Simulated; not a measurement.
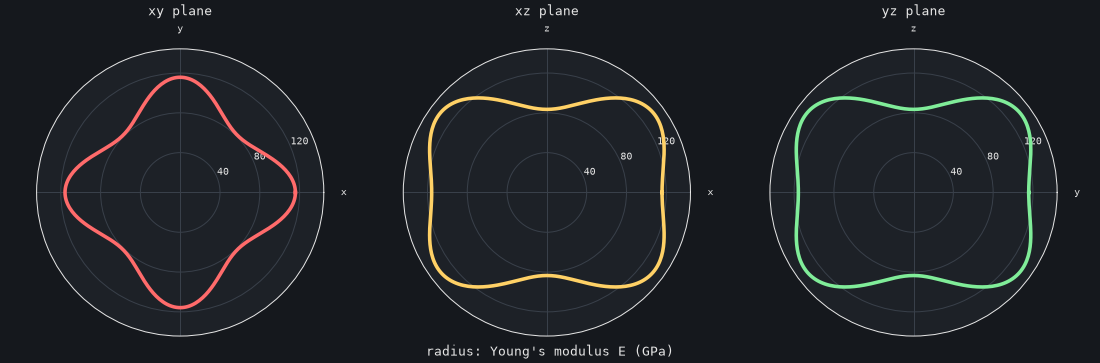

Caption: Young's modulus as a function of direction in the xy, xz and yz planes for InGa₃P₄, space group P-4m2 (No. 115) (cell built by us, not taken from a database).

Over all directions E runs from 81 to 134 GPa, a ratio of 1.64. E is 116 GPa along x, 116 GPa along y and 83 GPa along z, and 110 GPa along the body diagonal x + y + z. The Hill averages are K = 72 GPa and G = 44 GPa, Poisson's ratio 0.24; K/G = 1.61.

Calculation: elastic stress-strain coefficients at zero temperature from small strains of the given cell, Voigt order xx yy zz yz xz xy, Cartesian axes of the cell vectors; plane waves with PAW datasets, Γ-centred k mesh. Level: PBE, no spin polarisation.

wave cutoff 420 eV; k mesh 8×8×4; occupations fixed; ions relaxed; strain amplitude 0.002.

Starting cell:
```yaml
crystal:
  lattice:
    - [3.96515, 0.00000, 0.00000]
    - [0.00000, 3.96515, 0.00000]
    - [0.00000, 0.00000, 11.28818]
  atoms:
    - { symbol: In, position: [0.50000, 0.50000, 0.00000] }
    - { symbol: Ga, position: [0.00000, 0.00000, 0.74027] }
    - { symbol: Ga, position: [0.00000, 0.00000, 0.25973] }
    - { symbol: Ga, position: [0.50000, 0.50000, 0.50000] }
    - { symbol: P, position: [0.50000, 0.00000, 0.85917] }
    - { symbol: P, position: [0.00000, 0.50000, 0.14083] }
    - { symbol: P, position: [0.50000, 0.00000, 0.37994] }
    - { symbol: P, position: [0.00000, 0.50000, 0.62006] }
```

Time and hardware: the PBE elastic-constant run behind this (8 atoms in its input) needed 10 min (wall time) on 4 threads of Arm Neoverse V2, with a peak memory of 1.2 GiB. Command: `dft run input.yaml --threads 4 --pin off --max-ram 8192MiB --backend cpu --events-out ev --progress --plain --runs-dir out`. The host was shared, and the program was a development build.
